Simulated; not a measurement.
## MoSe2: single-point calculation

MoSe2 (P-3m1, 3 atoms in the cell), computed with DFT, r2SCAN, plane waves, PAW.

The structure was built on a prototype by a generator. The run did not end well. The geometry comes from this level: r2scan-rvv10. It belongs to a series of runs on one base structure; here: drawn settings.

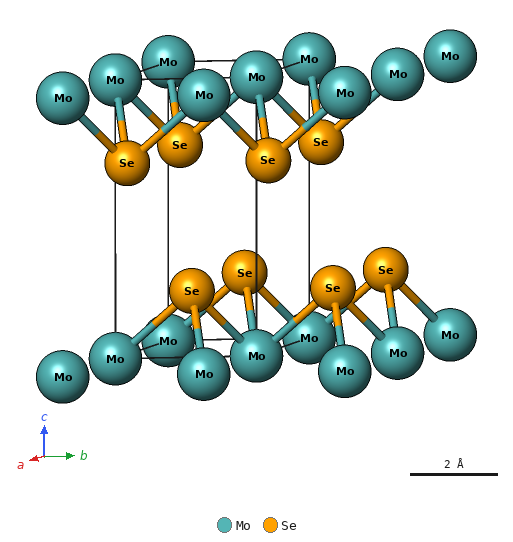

The input geometry (ball-and-stick view of the cell of the calculation, repeated 2 × 2 × 1, seen slightly off an axis). An atom can appear more than once, as a periodic image.

### What the run reported

| quantity | value |
| --- | --- |
| outcome | stopped at the time limit |
| space group (tolerance 0.01 Å) | P-3m1 (164) |
| hardware | 4 threads of Arm Neoverse V2, 24 GiB of memory available, shared host |
| wall time | 2.1 min (CPU time 3.8 min) |
| peak memory | 1.4 GiB |

### What went wrong

Settings chosen away from the usual ones: drawn settings. The run was cut off by its time limit, so the output is incomplete.

### Input file
```yaml
crystal:
  lattice:
    - [3.3028517917, 0.0, 0.0]
    - [-1.6514258959, 2.8603535566, 0.0]
    - [0.0, 0.0, 6.5200580396]
  atoms:
    - { symbol: Mo, position: [0.0, 0.0, 0.0] }
    - { symbol: Se, position: [0.3333333333, 0.6666666667, 0.2584225786] }
    - { symbol: Se, position: [0.6666666667, 0.3333333333, 0.7415774214] }
kpoints:
  mp_grid: { grid: [12, 12, 4] }
hamiltonian:
  xc: r2scan
scf:
  occupations: { method: fermi_dirac, width: 0.02 }
output:
  optics:
    e_range: [0, 30]
    de: 0.2
    sigma: 0.25
    scissors: 0
    scheme: fermi_dirac
    drude_damping: 0.05
    bands: { spectra_wanted_up_to: 30 }
```

Launched with:
```bash
dft run input.yaml --threads 4 --pin off --max-ram 3686MiB --backend cpu --events-out ev --progress --plain --runs-dir out
```

### Log
```
Engine: dft, aarch64-unknown-linux-gnu
Pseudopotentials: kind: paw
Pseudopotential: Mo, paw, valence charge 14, recommended cutoff 500 eV (meta_gga), Mo.paw
Pseudopotential: Se, paw, valence charge 16, recommended cutoff 500 eV (meta_gga), Se.paw
Functional definition: r2SCAN
  parameter k0 = 0.174
  parameter k1 = 0.065
  parameter a1 = 4.9479
  exchange = r2scan_x(k0 = k0, k1 = k1, a1 = a1)
  correlation = r2scan_c
Crystal: 3 atoms, lattice volume = 61.597 Å³
Basis set: ecut = 500 eV, 1535 PW (Γ), exchange–correlation on 100×100×192 points (64 copies of the dense FFT grid, shifted against one another)
Bands: 28, of which v1, the nominal top of the filled ones, is band 23 counted from 1 (22 counted from 0)
Symmetry: 12 space group operations
Space group: P-3m1 (ITA 164), of the structure as read, at distance tolerance 3.9e-5 Å
k-points: 69 of 576
Non-local potential: Mo, projectors of the file, l = 0: 3, l = 1: 2, l = 2: 2, l = 3: 1
Non-local potential: Se, projectors of the file, l = 0: 2, l = 1: 2, l = 2: 3, l = 3: 1
PAW form: soft (Blöchl's): semilocal exchange-correlation on the pseudo side does not see the compensation charge
PAW frozen core: Mo, regenerated for the run's functional (the file was generated under x = pbe(κ = 0.804, μ = 0.2195149727645171), c = pbe(β = 0.06672455060314922))
PAW frozen core: Se, regenerated for the run's functional (the file was generated under x = pbe(κ = 0.804, μ = 0.2195149727645171), c = pbe(β = 0.06672455060314922))
PAW one-centre angular grid: Mo, 590 points (default); XC on 160 Gauss nodes
PAW one-centre angular grid: Se, 590 points (default); XC on 160 Gauss nodes
Initial density: superposition of atomic densities (neutral atoms: chi_scale 0, normalization atom), corrected by the library's trained network
Initial wavefunctions: pseudopotential atomic-orbital guess
Functional: x = r2scan, c = r2scan; τ floored in thin density (d = 2e-4 eV/Å³)
SCF iter   1: F=—  HF=-15925.318278 eV  |F-HF|=—  |Δ(HF+E_count)|=         —  Δρ=1.29e-2  dr2=2.91e-1  dr2_τ=3.26e-2  ethr=1.77e-3  ⟨swp⟩=6.3  Hψ=7749  notcnv=0
preconditioner: auto → LDOS  [metal: Δε(μ)=0.019 eV  Ē_g=8.962 eV  σ=0.020 eV  W_gap=0.23  n_scr=22 (ndim 8)  ℏωp=20.1 eV  f_vac=0.039  D(μ)=1.05/eV (n_scr^D=2)  β→1.0]
SCF iter   2: F=—  HF=-15925.339905 eV  |F-HF|=—  |Δ(HF+E_count)|=   2.16e-2  Δρ=1.11e-2  dr2=2.23e-1  dr2_τ=2.88e-2  ethr=6.32e-4  ⟨swp⟩=2.7  Hψ=3371  notcnv=0  defer=30
SCF iter   3: F=—  HF=-15925.312540 eV  |F-HF|=—  |Δ(HF+E_count)|=   2.74e-2  Δρ=1.32e-3  dr2=2.43e-3  dr2_τ=1.08e-4  ethr=4.85e-4  ⟨swp⟩=2.0  Hψ=2421  notcnv=0  defer=30
SCF iter   4: F=—  HF=-15925.312461 eV  |F-HF|=—  |Δ(HF+E_count)|=   7.87e-5  Δρ=2.54e-4  dr2=3.46e-5  dr2_τ=3.49e-6  ethr=5.29e-6  ⟨swp⟩=2.2  Hψ=3020  notcnv=0  defer=30
SCF iter   5: F=—  HF=-15925.312504 eV  |F-HF|=—  |Δ(HF+E_count)|=   4.31e-5  Δρ=7.11e-5  dr2=2.69e-6  dr2_τ=2.48e-7  ethr=7.52e-8  ⟨swp⟩=2.0  Hψ=3423  notcnv=0  defer=30
SCF iter   6: F=—  HF=-15925.312509 eV  |F-HF|=—  |Δ(HF+E_count)|=   4.44e-6  Δρ=3.07e-5  dr2=5.14e-7  dr2_τ=1.36e-8  ethr=5.85e-9  ⟨swp⟩=2.0  Hψ=3455  notcnv=0  defer=29
SCF iter   7: F=—  HF=-15925.312510 eV  |F-HF|=—  |Δ(HF+E_count)|=   1.09e-6  Δρ=6.53e-6  dr2=2.09e-8  dr2_τ=1.47e-9  ethr=1.12e-9  ⟨swp⟩=2.0  Hψ=2701  notcnv=0  defer=29
SCF iter   8: F=—  HF=-15925.312510 eV  |F-HF|=—  |Δ(HF+E_count)|=   5.11e-8  Δρ=1.36e-6  dr2=1.45e-9  dr2_τ=3.57e-11  ethr=4.54e-11  ⟨swp⟩=2.0  Hψ=2728  notcnv=0  defer=29
SCF iter   9: F=—  HF=-15925.312510 eV  |F-HF|=—  |Δ(HF+E_count)|=  8.91e-11  Δρ=4.48e-7  dr2=1.13e-10  dr2_τ=2.34e-11  ethr=3.16e-12  ⟨swp⟩=3.0  Hψ=3509  notcnv=0  defer=29
SCF iter  10: F=-15925.312510 eV  HF=-15925.312510 eV  |F-HF|=9.09e-12  |Δ(HF+E_count)|=  4.00e-11  Δρ=9.82e-8  dr2=2.92e-12  dr2_τ=2.09e-13  ethr=1.00e-12  ⟨swp⟩=5.0  Hψ=5642  notcnv=0
SCF 1 converged in 10 iterations: F = -15925.312510 eV  dr2 = 2.92e-12
  greatest PAW one-centre occupation: 1.000 electrons in one spin orbital (limit 2), on the Se atom at site 2 (counted from 0), in its partial waves of l = 2
```

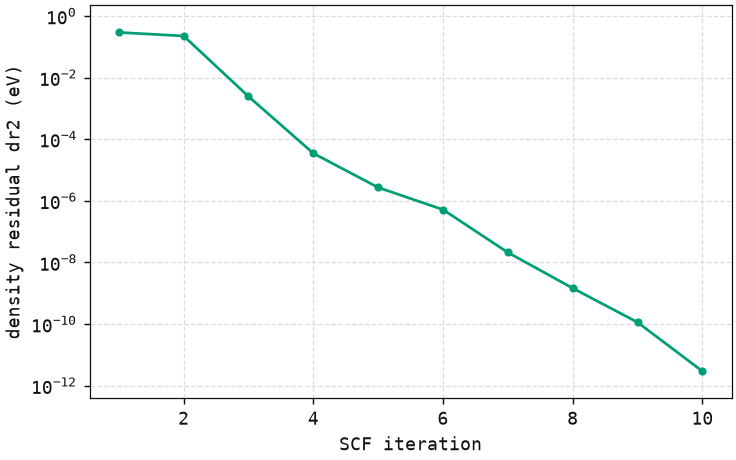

Convergence of the self-consistent field: density residual dr2 against the SCF iteration. The run ended after 10 iterations.

```
NSCF: frozen V_eff on 69 k-points
Optics k sum: 0 of 69 k-points
Optics k sum: 4 of 69 k-points
Optics k sum: 7 of 69 k-points
Optics k sum: 11 of 69 k-points
Optics k sum: 14 of 69 k-points
Optics k sum: 18 of 69 k-points
Optics k sum: 21 of 69 k-points
Optics k sum: 25 of 69 k-points
Optics k sum: 28 of 69 k-points
Optics k sum: 32 of 69 k-points
Optics k sum: 35 of 69 k-points
Optics k sum: 38 of 69 k-points
Optics k sum: 42 of 69 k-points
Optics k sum: 45 of 69 k-points
Optics k sum: 49 of 69 k-points
Optics k sum: 52 of 69 k-points
Optics k sum: 56 of 69 k-points
Optics k sum: 59 of 69 k-points
Optics k sum: 63 of 69 k-points
Optics k sum: 66 of 69 k-points
Optics k sum: 69 of 69 k-points
Optics k sum: 0 of 69 k-points
Optics k sum: 4 of 69 k-points
Optics k sum: 7 of 69 k-points
Optics k sum: 11 of 69 k-points
Optics k sum: 14 of 69 k-points
Optics k sum: 18 of 69 k-points
Optics k sum: 21 of 69 k-points
Optics k sum: 25 of 69 k-points
Optics k sum: 28 of 69 k-points
Optics k sum: 32 of 69 k-points
```
